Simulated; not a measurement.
# Ti: geometry relaxation

The run: geometry relaxation of Ti (1 atom in the cell). Method and program: DFT, PBE, PAW with the program's default frozen-core files, scalar-relativistic, no spin polarisation.

Its volume is 0.68 times that of the source entry. It belongs to a series of runs on one base structure; here: shape and atoms relaxed at 0.68 of the volume. Figures and captions count atoms from 1; the log counts them from 0 in places.

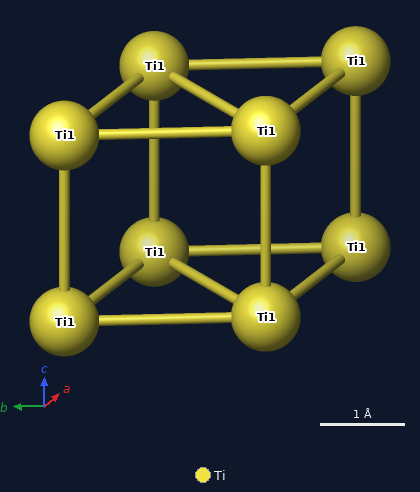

**Figure 1.** The input geometry (ball-and-stick view of the cell of the calculation, seen at an oblique angle; atoms are numbered from 1 in the order of the input).

Input file:
```yaml
crystal:
  lattice:
    - [2.4048736506, 0.0, 0.0]
    - [-1.2024368253, 2.0826816743, 0.0]
    - [0.0, 0.0, 2.4030072818]
  atoms:
    - { symbol: Ti, position: [0.0, 0.0, 0.0] }
kpoints:
  mp_grid: { grid: [15, 15, 14] }
scf:
  occupations: { method: fermi_dirac, width: 0.08 }
hamiltonian:
  xc: pbe
  pseudopotentials: { kind: paw }
output:
  forces: true
  stress: true
  write_density: true
  write_potential: true
  elf: true
  volumetric_format: npy
relax:
  f_tol: 0.005
  max_steps: 30
  cell: { stress_tol: 0.23, fix: [volume] }
```

Run as:
```bash
dft run input.yaml --threads 1 --pin off --max-ram 2048MiB --backend cpu --events-out ev --progress --plain --runs-dir out
```

Output:
```
Engine: dft, x86_64-unknown-linux-gnu
Pseudopotentials: kind: paw
Pseudopotential: Ti, paw, valence charge 12, recommended cutoff 420 eV (normal), Ti.paw
Functional definition: PBE
  parameter kappa = 0.804
  parameter beta = 0.06672455060314922
  exchange = pbe_x(kappa = kappa, mu = beta*pi^2/3)
  correlation = pbe_c(beta = beta)
Crystal: 1 atoms, lattice volume = 12.036 Å³
Basis set: ecut = 420 eV, 231 PW (Γ), exchange–correlation on 36×36×36 points (8 copies of the dense FFT grid, shifted against one another)
Bands: 10, of which v1, the nominal top of the filled ones, is band 6 counted from 1 (5 counted from 0)
Symmetry: 24 space group operations
Space group: P6/mmm (ITA 191), of the structure as read, at distance tolerance 2.3e-5 Å
k-points: 216 of 3150
Non-local potential: Ti, projectors of the file, l = 0: 3, l = 1: 2, l = 2: 3, l = 3: 1
PAW form: soft (Blöchl's): semilocal exchange-correlation on the pseudo side does not see the compensation charge
PAW one-centre angular grid: Ti, 590 points (default); XC on 64 Gauss nodes
Initial density: superposition of atomic densities (neutral atoms: chi_scale 0, normalization atom), corrected by the library's trained network
Initial wavefunctions: pseudopotential atomic-orbital guess
Functional: x = pbe(κ = 0.804, μ = 0.2195149727645171), c = pbe(β = 0.06672455060314922)
SCF iter   1: F=—  HF=-2498.386003 eV  |F-HF|=—  |Δ(HF+E_count)|=         —  Δρ=7.10e-3  dr2=4.15e-3  ethr=1.77e-3  ⟨swp⟩=4.4  Hψ=11541  notcnv=0
preconditioner: auto → none  [metal: Δε(μ)=0.029 eV  Ē_g=24.129 eV  σ=0.080 eV  W_gap=0.09  n_scr=2 (ndim 8)  ℏωp=33.8 eV  f_vac=0.000  D(μ)=0.66/eV (n_scr^D=8)  sad-step TF]
SCF iter   2: F=—  HF=-2498.384740 eV  |F-HF|=—  |Δ(HF+E_count)|=   1.26e-3  Δρ=3.43e-3  dr2=9.88e-4  ethr=3.46e-5  ⟨swp⟩=1.0  Hψ=3888  notcnv=0
SCF iter   3: F=—  HF=-2498.384521 eV  |F-HF|=—  |Δ(HF+E_count)|=   2.19e-4  Δρ=4.37e-4  dr2=1.06e-5  ethr=8.24e-6  ⟨swp⟩=2.2  Hψ=3076  notcnv=0
SCF iter   4: F=—  HF=-2498.384518 eV  |F-HF|=—  |Δ(HF+E_count)|=   2.69e-6  Δρ=2.12e-4  dr2=4.17e-6  ethr=8.81e-8  ⟨swp⟩=2.0  Hψ=3479  notcnv=0
iter 5 did not close the SCF: its close was put off for the readings that it lacked (scf_convergence_deferred on its scf_iter line)
SCF iter   5: F=-2498.384517 eV  HF=-2498.384517 eV  |F-HF|=4.18e-8  |Δ(HF+E_count)|=   1.36e-6  Δρ=2.52e-5  dr2=2.75e-8  ethr=3.47e-8  ⟨swp⟩=2.2  Hψ=3181  notcnv=0
SCF iter   6: F=-2498.384517 eV  HF=-2498.384517 eV  |F-HF|=9.91e-11  |Δ(HF+E_count)|=   4.48e-8  Δρ=1.51e-6  dr2=1.52e-10  ethr=2.29e-10  ⟨swp⟩=4.0  Hψ=10060  notcnv=0
SCF 1 converged in 6 iterations: F = -2498.384517 eV  dr2 = 1.52e-10
  greatest PAW one-centre occupation: 0.999 electrons in one spin orbital (limit 2), on the Ti atom at site 0 (counted from 0), in its partial waves of l = 0
relax step   1: F+E_penalty+E_count = -2498.38451693 eV  Δ(F+E_penalty+E_count) = +0.000e0 eV  max|allowed force component| = 0.000e0 eV/Å  Δτ_max = 0.0000 Å  P = +69.814 GPa  Ω = 12.036 Å³  fix = [volume]  reactions: volume +69.814 GPa  (6 SCF iters, accepted)
Basis set: ecut = 420 eV, 229 PW (Γ), exchange–correlation on 36×36×36 points (8 copies of the dense FFT grid, shifted against one another)
Initial density: handed on by an earlier stage of this run
Initial wavefunctions: those handed on with the density
iter 1 solved again at ethr=2.21e-6 eV; its pass at ethr=3.10e-3 eV (dr2=2.65e-4 eV) is discarded
SCF iter   1: F=—  HF=-2498.386837 eV  |F-HF|=—  |Δ(HF+E_count)|=         —  Δρ=1.70e-3  dr2=3.41e-4  ethr=2.21e-6  ⟨swp⟩=2.1  Hψ=14412  notcnv=0
preconditioner: auto → none  [metal: Δε(μ)=0.016 eV  Ē_g=24.125 eV  σ=0.080 eV  W_gap=0.05  n_scr=2 (ndim 8)  ℏωp=33.8 eV  f_vac=0.000  D(μ)=0.66/eV (n_scr^D=8)]
SCF iter   2: F=—  HF=-2498.386724 eV  |F-HF|=—  |Δ(HF+E_count)|=   1.12e-4  Δρ=4.21e-4  dr2=1.42e-5  ethr=2.21e-6  ⟨swp⟩=2.2  Hψ=3129  notcnv=0
SCF iter   3: F=—  HF=-2498.386716 eV  |F-HF|=—  |Δ(HF+E_count)|=   8.00e-6  Δρ=1.28e-4  dr2=5.13e-7  ethr=1.18e-7  ⟨swp⟩=1.8  Hψ=2598  notcnv=0
SCF iter   4: F=-2498.386716 eV  HF=-2498.386717 eV  |F-HF|=3.80e-8  |Δ(HF+E_count)|=   1.63e-7  Δρ=2.52e-5  dr2=5.22e-8  ethr=8.33e-10  ⟨swp⟩=7.0  Hψ=10146  notcnv=0
SCF 2 converged in 4 iterations: F = -2498.386716 eV  dr2 = 5.22e-8
relax step   2: F+E_penalty+E_count = -2498.38671650 eV  Δ(F+E_penalty+E_count) = -2.200e-3 eV  max|allowed force component| = 0.000e0 eV/Å  Δτ_max = 0.0000 Å  P = +69.724 GPa  Ω = 12.036 Å³  energy of the carried Pulay correction = -4.595e-7 eV  fix = [volume]  reactions: volume +69.724 GPa  (4 SCF iters, dr2 threshold 1.00e-7 eV, accepted)
iter 1 solved again at ethr=5.74e-6 eV; its pass at ethr=3.10e-3 eV (dr2=6.89e-4 eV) is discarded
SCF iter   1: F=—  HF=-2498.388350 eV  |F-HF|=—  |Δ(HF+E_count)|=         —  Δρ=2.52e-3  dr2=7.33e-4  ethr=5.74e-6  ⟨swp⟩=1.5  Hψ=14660  notcnv=0
preconditioner: auto → none  [metal: Δε(μ)=0.017 eV  Ē_g=24.153 eV  σ=0.080 eV  W_gap=0.05  n_scr=2 (ndim 8)  ℏωp=33.8 eV  f_vac=0.000  D(μ)=0.73/eV (n_scr^D=8)]
SCF iter   2: F=—  HF=-2498.388115 eV  |F-HF|=—  |Δ(HF+E_count)|=   2.35e-4  Δρ=6.72e-4  dr2=3.42e-5  ethr=5.74e-6  ⟨swp⟩=1.6  Hψ=2626  notcnv=0
SCF iter   3: F=—  HF=-2498.388108 eV  |F-HF|=—  |Δ(HF+E_count)|=   6.52e-6  Δρ=1.99e-4  dr2=1.19e-6  ethr=2.85e-7  ⟨swp⟩=1.7  Hψ=2463  notcnv=0
SCF iter   4: F=-2498.388109 eV  HF=-2498.388109 eV  |F-HF|=2.15e-9  |Δ(HF+E_count)|=   4.33e-7  Δρ=1.66e-5  dr2=1.41e-8  ethr=8.33e-10  ⟨swp⟩=7.1  Hψ=10267  notcnv=0
SCF 3 converged in 4 iterations: F = -2498.388109 eV  dr2 = 1.41e-8
relax step   3: F+E_penalty+E_count = -2498.38810854 eV  Δ(F+E_penalty+E_count) = -1.392e-3 eV  max|allowed force component| = 0.000e0 eV/Å  Δτ_max = 0.0000 Å  P = +69.613 GPa  Ω = 12.036 Å³  energy of the carried Pulay correction = -1.178e-6 eV  fix = [volume]  reactions: volume +69.613 GPa  (4 SCF iters, dr2 threshold 1.00e-7 eV, accepted)
Basis set: ecut = 420 eV, 229 PW (Γ), exchange–correlation on 36×36×32 points (8 copies of the dense FFT grid, shifted against one another)
Initial wavefunctions: pseudopotential atomic-orbital guess (no wavefunctions were taken with the density)
iter 1 solved again at ethr=2.93e-9 eV; its pass at ethr=3.10e-3 eV (dr2=3.52e-7 eV) is discarded
SCF iter   1: F=—  HF=-2498.388077 eV  |F-HF|=—  |Δ(HF+E_count)|=         —  Δρ=1.91e-4  dr2=1.09e-7  ethr=2.93e-9  ⟨swp⟩=3.0  Hψ=17515  notcnv=0
preconditioner: auto → none  [metal: Δε(μ)=0.021 eV  Ē_g=24.153 eV  σ=0.080 eV  W_gap=0.06  n_scr=2 (ndim 8)  ℏωp=33.8 eV  f_vac=0.000  D(μ)=0.74/eV (n_scr^D=8)]
SCF iter   2: F=—  HF=-2498.388107 eV  |F-HF|=—  |Δ(HF+E_count)|=   3.05e-5  Δρ=9.52e-5  dr2=2.56e-8  ethr=9.07e-10  ⟨swp⟩=1.3  Hψ=2291  notcnv=0
SCF iter   3: F=—  HF=-2498.388109 eV  |F-HF|=—  |Δ(HF+E_count)|=   1.49e-6  Δρ=8.25e-6  dr2=2.71e-9  ethr=2.14e-10  ⟨swp⟩=2.0  Hψ=2442  notcnv=0
SCF iter   4: F=-2498.388109 eV  HF=-2498.388109 eV  |F-HF|=4.09e-12  |Δ(HF+E_count)|=   6.03e-9  Δρ=4.91e-7  dr2=9.97e-12  ethr=1.76e-12  ⟨swp⟩=3.9  Hψ=9810  notcnv=0
SCF 4 converged in 4 iterations: F = -2498.388109 eV  dr2 = 9.97e-12
relax step   4: F+E_penalty+E_count = -2498.38810855 eV  Δ(F+E_penalty+E_count) = -2.077e-9 eV  max|allowed force component| = 0.000e0 eV/Å  Δτ_max = 0.0000 Å  P = +69.614 GPa  Ω = 12.036 Å³  fix = [volume]  reactions: volume +69.614 GPa  stress off target by 2.07e-1 GPa on what of the cell is left free  SCF on the basis re-selected at this cell (its energy is not comparable with the rows above)  (4 SCF iters)
```

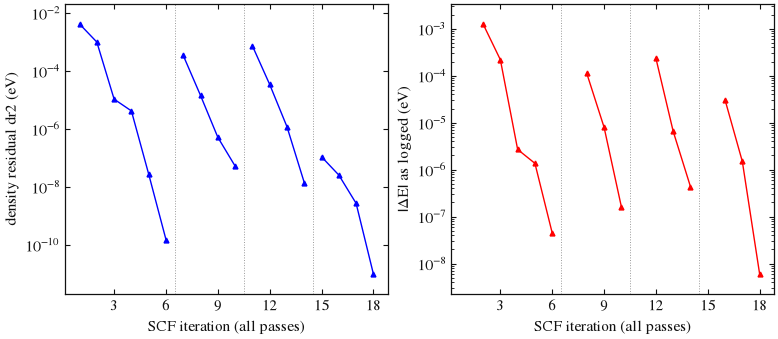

**Figure 2.** Convergence of the self-consistent field: density residual dr2 and size of the energy change against the SCF iteration. The dotted lines part the SCF passes of the relaxation: geometry steps, rejected trials and re-solves on a re-selected basis. The passes take 6, 4, 4 and 4 iterations.

```
basis re-selected at this cell: Δ(F+E_penalty+E_count) = -2.077e-9 eV, ΔP = +0.001 GPa vs the last step (what re-selecting the basis moved, of the pressure what is left beyond the Pulay correction that the steps carried, after the strain that the cell walked since its last selection, with what the two solves' SCF thresholds leave and, on support functions, any second-order correction that the steps lacked; it is no measure of the basis error at this ecutwfc). The dense FFT grid was sized anew with the basis: this SCF ran on 18×18×16 points, the steps before it on 18×18×18, so part of this shift can come from that change (see relax.cell in the input reference). This SCF's stress stands 2.07e-1 GPa from its target on what of the cell is left free (relax.cell.stress_tol is 2.30e-1 GPa) and its largest allowed force component is 0.00e0 eV/Å (relax.f_tol is 5.00e-3 eV/Å): within both
SCF converged after 4 iterations
Free energy (F): -2498.388109 eV
Harris-Foulkes:  -2498.388109 eV  (|F-HF|=4.09e-12)
Internal energy: -2498.372109 eV  (E = F + TS)
E sigma→0 (E₀):  -2498.380109 eV
Entropy (-TS):   -0.015999 eV (-15.999 meV/atom)
Fermi energy:    19.807110 eV
--- Per-component energies (eV) ---
  E_band       = -74.063572
  E_kinetic    = 285.395867
  E_local      = -632.829017  (includes V_loc(G=0)·N_el)
  E_nonlocal   = 11.390460
  E_hartree    = 282.359209
  E_xc         = -100.824710
  E_vxc        = -126.534378  (∫ρ·V_xc dr)
  E_paw        = -1050.874994  (= ΣΔE_a)
  E_vpaw       = -176.205052  (= ΣTr[D̂ρ^β])
  E_aug_tail   = 0.000133  (compensation charges beyond the density's cutoff)
  E_ewald      = -1292.989058
  E_smearing   = -0.015999  (= −TS)
  E_closure    = 0.000000  (closes the sum)
  Σ components = -2498.388109   (vs F -2498.388109, Δ=0.00e0)
--- Forces (eV/Å), atoms counted from 1 ---
  atom   1  Ti     0.00000000     0.00000000     0.00000000
  max |Σ_I F_I| component: 0.00e0 eV/Å
--- Stress (GPa, compression-positive) ---
       69.717710       0.000000       0.000000
       -0.000000      69.717710       0.000000
        0.000000       0.000000      69.407475
  P = ⅓ Tr σ = 69.6143 GPa (696.143 kbar)
--- Band table (eV; the first three rows and the last of 216) ---
  k-point 0: bands = ["-36.5074", "-11.5627", "-11.2552", "-11.2552", "13.7384", "17.5308", "21.1042", "21.1042", "25.7748", "25.7748"]
  k-point 1: bands = ["-36.4885", "-11.6799", "-11.2463", "-11.2463", "13.9224", "17.6838", "21.1376", "21.1376", "25.6311", "25.6311"]
  k-point 2: bands = ["-36.4351", "-12.0018", "-11.2213", "-11.2213", "14.4321", "18.1254", "21.2324", "21.2324", "25.2432", "25.2432"]
  k-point 215: bands = ["-35.4463", "-13.0549", "-12.7302", "-12.7302", "17.4559", "17.4559", "21.6790", "21.6790", "26.6208", "33.8375"]
--- Relaxed structure (3 steps of the walk, 3 accepted, 1 SCFs on fresh bases) ---
  F+E_penalty+E_count = -2498.38810855 eV   max|allowed force component| = 0.000e0 eV/Å   (the final SCF, on the basis selected at the relaxed cell)
  cell:  # Å, volume = 12.0357 Å³
    - [2.4212762676322974, -1.778519670748469e-32, 8.084180321583951e-34]
    - [-1.2106381338161487, 2.096886757349939, -1.1043195688057929e-33]
    - [8.077906369574562e-34, -8.077906369574562e-34, 2.3705598483632557]
  atoms:
    - { symbol: Ti, position: [0.0, 0.0, 0.0] }
```

File rho_z.tsv:
```
# z_ang	rho[e/angstrom^3]
# format = dft-planar-average/11
# lattice	2.421276268	-0.000000000	0.000000000
# lattice	-1.210638134	2.096886757	-0.000000000
# lattice	0.000000000	-0.000000000	2.370559848
# sites	1
# site	22	0.000000000	0.000000000	0.000000000
0.000000	2.256918e0
0.148160	2.106139e0
0.296320	1.698138e0
0.444480	1.172719e0
0.592640	7.151747e-1
0.740800	4.358218e-1
0.888960	3.149882e-1
1.037120	2.734661e-1
1.185280	2.627712e-1
1.333440	2.734661e-1
1.481600	3.149882e-1
1.629760	4.358218e-1
1.777920	7.151747e-1
1.926080	1.172719e0
2.074240	1.698138e0
2.222400	2.106139e0
```

File v_z.tsv:
```
# z_ang	v_es[eV]	v_tot[eV]
# format = dft-planar-average/11
# xc	pbe
# density_cutoff_ev	1680
# datasets	Ti=:simpson_from_first_knot:soft
# lattice	2.421276268	-0.000000000	0.000000000
# lattice	-1.210638134	2.096886757	-0.000000000
# lattice	0.000000000	-0.000000000	2.370559848
# sites	1
# site	22	0.000000000	0.000000000	0.000000000
0.000000	9.828812e-1	-1.464122e1
0.148160	1.469905e0	-1.393524e1
0.296320	2.973449e0	-1.176978e1
0.444480	5.537914e0	-8.200298e0
0.592640	8.992321e0	-3.548169e0
0.740800	1.278234e1	1.344056e0
0.888960	1.605821e1	5.352814e0
1.037120	1.797930e1	7.504843e0
1.185280	1.851372e1	8.003868e0
1.333440	1.797930e1	7.504843e0
1.481600	1.605821e1	5.352814e0
1.629760	1.278234e1	1.344056e0
1.777920	8.992321e0	-3.548169e0
1.926080	5.537914e0	-8.200298e0
2.074240	2.973449e0	-1.176978e1
2.222400	1.469905e0	-1.393524e1
```

Trajectory as extended XYZ (Å, eV, eV/Å), 4 frames, from step=1 to step=4:
```
1
Lattice="2.4049 0.0000 0.0000 -1.2024 2.0827 0.0000 0.0000 0.0000 2.4030" Properties=species:S:1:pos:R:3:forces:R:3 step=1 energy=-2498.38452 pressure_GPa=69.81
Ti    0.0000    0.0000    0.0000    0.0000   0.0000   0.0000
1
Lattice="2.4112 0.0000 0.0000 -1.2056 2.0882 0.0000 0.0000 0.0000 2.3904" Properties=species:S:1:pos:R:3:forces:R:3 step=2 energy=-2498.38672 pressure_GPa=69.72
Ti    0.0000    0.0000    0.0000    0.0000   0.0000   0.0000
1
Lattice="2.4213 0.0000 0.0000 -1.2106 2.0969 0.0000 0.0000 0.0000 2.3706" Properties=species:S:1:pos:R:3:forces:R:3 step=3 energy=-2498.38811 pressure_GPa=69.61
Ti    0.0000    0.0000    0.0000    0.0000   0.0000   0.0000
1
Lattice="2.4213 0.0000 0.0000 -1.2106 2.0969 0.0000 0.0000 0.0000 2.3706" Properties=species:S:1:pos:R:3:forces:R:3 step=4 energy=-2498.38811 pressure_GPa=69.61
Ti    0.0000    0.0000    0.0000    0.0000   0.0000   0.0000
```

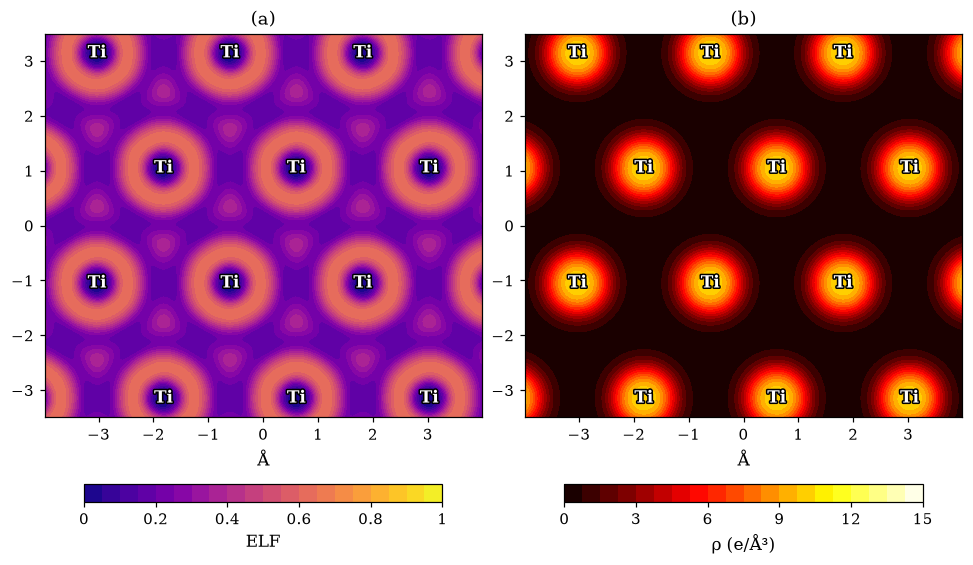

**Figure 3.** (a) ELF; (b) valence charge density (pseudo) on the (001) plane of the conventional cell. The section cuts through Ti sites. Ti–Ti (2.42 Å): ρ at the midpoint is about 0.37 e/Å³; the ELF is about 0.15 at the midpoint (no shared electron pair). Away from the nuclei the density in this plane falls to 0.34 e/Å³ at its lowest. The strong features right at Ti lie inside the PAW spheres (semicore, d or f shells) and say nothing about bonding. The plotted fields are those of the smooth pseudo-waves, so they aren't physical inside the PAW spheres.

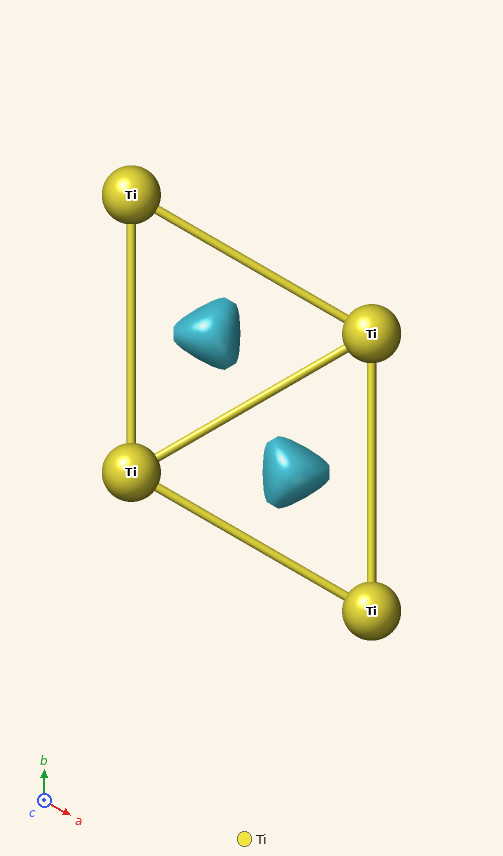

**Figure 4.** Isosurface of the electron localisation function at 0.6 (cyan), seen along the c axis. Core shells and regions of very low density are left out. Sticks mark near contacts. The outline is the cell set on symmetry axes. Along the contacts the grid gives the following. Ti–Ti (2.37 Å): the ELF is about 0.15 at the midpoint; no shared electron pair. Ti–Ti (2.42 Å): the ELF is about 0.15 at the midpoint (no localised pair between them).

Key numbers:

| quantity | value |
| --- | --- |
| outcome | converged |
| space group (tolerance 0.01 Å) | P6/mmm (191) |
| electrons treated | 12 |
| free energy | −2498.3881 eV |
| Fermi energy | 19.807 eV |
| pressure | 69.61 GPa |
| final volume | 12.04 Å³ |
| largest force (length of the vector) at the end | under 0.001 eV/Å |
| final cell | a = 2.421 Å, b = 2.421 Å, c = 2.371 Å, α = 90.00°, β = 90.00°, γ = 120.00° |
| hardware | 1 thread of Intel Xeon (Sapphire Rapids), 64 GiB of memory available, shared host |
| wall time | 4.5 s |
| peak memory | 0.36 GiB |

The cell is under a pressure of 70 GPa at this level, so it is not at its volume of zero pressure.
